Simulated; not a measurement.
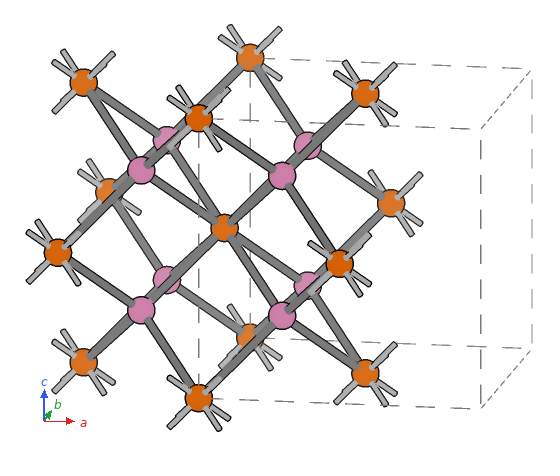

The picture shows a finite piece of the underlying net of a crystal structure, nodes on the atoms' positions. Nodes are coloured by topological kind. Short stubs are edges that leave the cut-out.

Question: Classify the net: periodicity, connectivity, name.

Answer: A binodal (4,8)-connected, three-periodic net. It is the flu net, known from fluorite.

Question: Give point symbol and coordination sequence of each kind of node.

Answer: 4-connected node: 4⁶, sequence 4, 22, 24, 82, 64; 8-connected node: 4¹²·6¹²·8⁴, sequence 8, 12, 48, 42, 128.

Origin of the net. System TiO₂ (space group Fm-3m, No. 225); source of the atomic positions: the input geometry of an electronic-structure calculation (not necessarily at equilibrium); the starting structure was generated, so it need not be a known form of this composition. Bonds are taken as O–Ti below 2.3 Å. Atoms with one bond or none are removed and atoms with two bonds are replaced by edges, until no such atom is left. O is a 4-connected node; Ti is an 8-connected node, in the ratio 2:1.

Cost: the PBEsol single point behind this (3 atoms in its input) took 0.68 s (wall time) on 4 threads (processor not recorded). The command was `dft run input.yaml --threads 4 --pin off --max-ram 3686MiB --backend cpu --events-out ev --progress --plain --runs-dir out`. The program was a development build.
